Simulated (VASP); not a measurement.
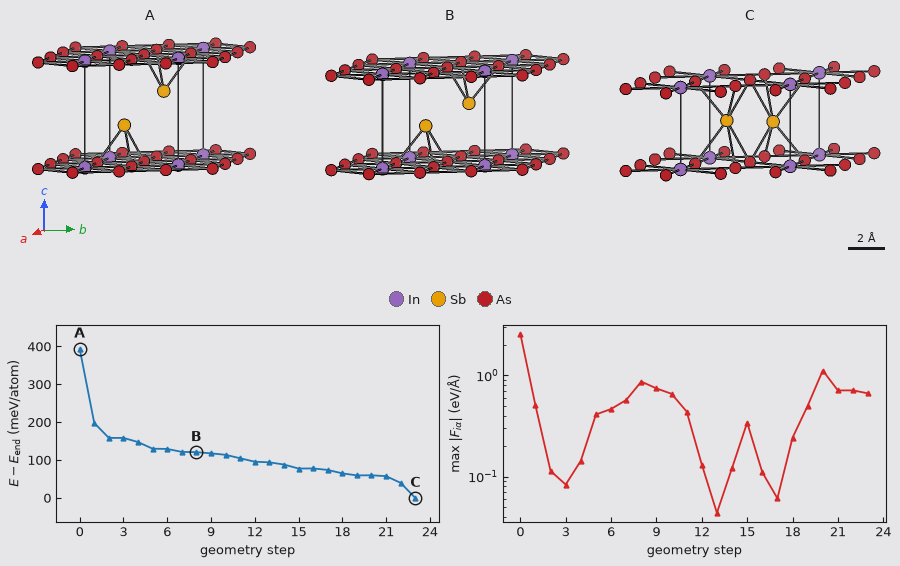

Frames of a relaxation of a crystal of InSb$_{2}$As$_{3}$ (a generated structure, set up in P-3m1), marked on the history of the run. A ball-and-stick model of the cell of the calculation, seen slightly off an axis.

The run lets cell and atoms move.

Computed with VASP, Kohn-Sham DFT of a periodic cell, PBE, VASP PAW PBE potentials, recommended.

Input file:
```
SYSTEM = InSb2As3
PREC     = Normal         ! precision mode
ENCUT    = 520            ! plane-wave cutoff, eV
EDIFF    = 1E-4           ! SCF threshold, eV
ISMEAR   = 0              ! smearing method
SIGMA    = 0.15           ! smearing width, eV
LREAL    = .False.        ! projectors in reciprocal space
LASPH    = .True.         ! aspherical terms in the spheres
NELM     = 60             ! most SCF steps
ALGO     = Fast           ! electronic algorithm
ISIF     = 3              ! what is computed and relaxed
LWAVE    = .False.        ! write WAVECAR
LCHARG   = .False.        ! write CHGCAR
GGA      = PE             ! functional
IBRION   = 2              ! ionic algorithm
NSW      = 24             ! ionic steps
EDIFFG   = -0.08          ! ionic threshold
KPAR     = 2
```

Run as
```bash
cat potpaw_PBE.64/In_d/POTCAR potpaw_PBE.64/Sb/POTCAR potpaw_PBE.64/As/POTCAR > POTCAR
mpirun -np 2 vasp_std > vasp.out
```

### Describe the path.

The relaxation stopped without meeting its thresholds, so the last structure isn't shown to be converged. The largest moves relative to the cell, 0.83 Å, are those of Sb atoms. As and In stay in place. Cell: a = b 5.520 → 6.474 Å (+17.3 %), c 6.117 → 4.700 Å (−23.2 %). Volume +5.7 %. Some distances before and after: As–Sb 4.227 → 2.867 Å, As–As 2.760 → 3.237 Å, As–In 2.760 → 3.237 Å, As–Sb 2.718 → 3.142 Å. New near contacts form: As–Sb (4.23 → 2.87 Å). The space group stays P-3m1 (No. 164). The energy falls by 394 meV per atom in 23 geometry steps. Largest force component: 2.6 eV/Å at the start, 0.66 eV/Å at the end. The pressure goes from 12.58 to −1.20 GPa. It ran on 2 threads of Intel(R) Xeon(R) 6975P-C (Granite Rapids), on a shared host. From step 0 to 8: Sb atoms move most (0.24 Å), volume +6.1 %, energy −273 meV per atom. From step 8 to 23: Sb atoms move most (0.62 Å), volume −0.4 %, energy −121 meV per atom.

Timing: the PBE cell relaxation behind this (6 atoms in its input) lasted 93 s of wall time on 2 MPI ranks of Intel Xeon 6975P-C (Granite Rapids). The machine was shared with other jobs.
